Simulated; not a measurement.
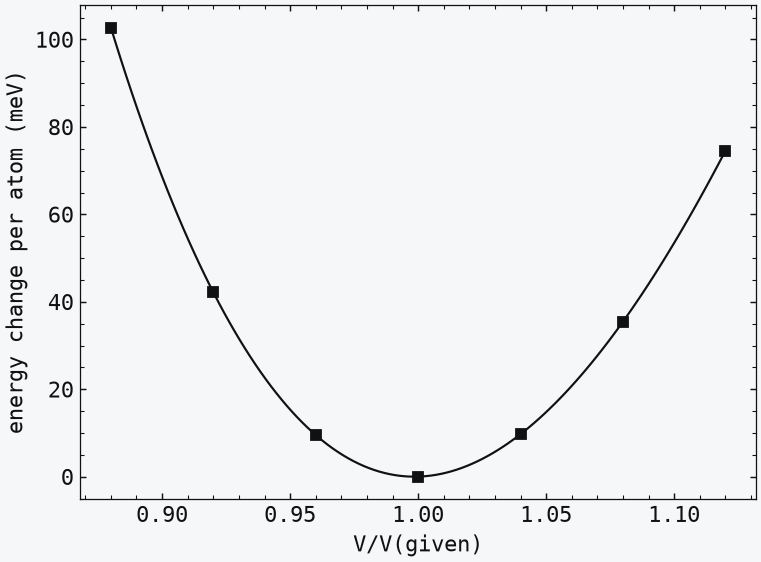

The figure shows the energy change per atom against V/V(given).

How it was computed, with an electronic-structure code: plane-wave DFT, scalar-relativistic PAW made under PBE with cores redone for the functional, no dispersion; the given relaxed cell is scaled uniformly, energy at zero smearing counts from the unscaled cell, pressure at the given Fermi-Dirac smearing is positive in compression. Level: PBE, no spin polarisation.

Question: For which of these solids was it computed?
A. Co, Fm-3m (No. 225), 10.3 Å³/atom
B. Os, Fd-3m (No. 227), 21.4 Å³/atom
C. Ti, P6/mmm (No. 191), 17.2 Å³/atom

Answer: C, Ti: energy change per atom from 0 meV to 103 meV, V0 17.13 Å³/atom, B0 112 GPa. The others give: Os, energy change per atom from 0 meV to 249 meV, V0 21.44 Å³/atom, B0 205 GPa; Co, energy change per atom from 0 meV to 142 meV, V0 10.3 Å³/atom, B0 256 GPa.

For Co, limits of the calculation: held non-magnetic: a magnetic state may lie lower.

Cost: 21 timed runs behind this (PBE equation of state) needed 1.9 to 8.5 s of wall time each (median 3.5 s), on one thread of Intel Xeon Platinum 8259CL (Skylake/Cascade Lake). The hosts were shared, and the program was a development build.
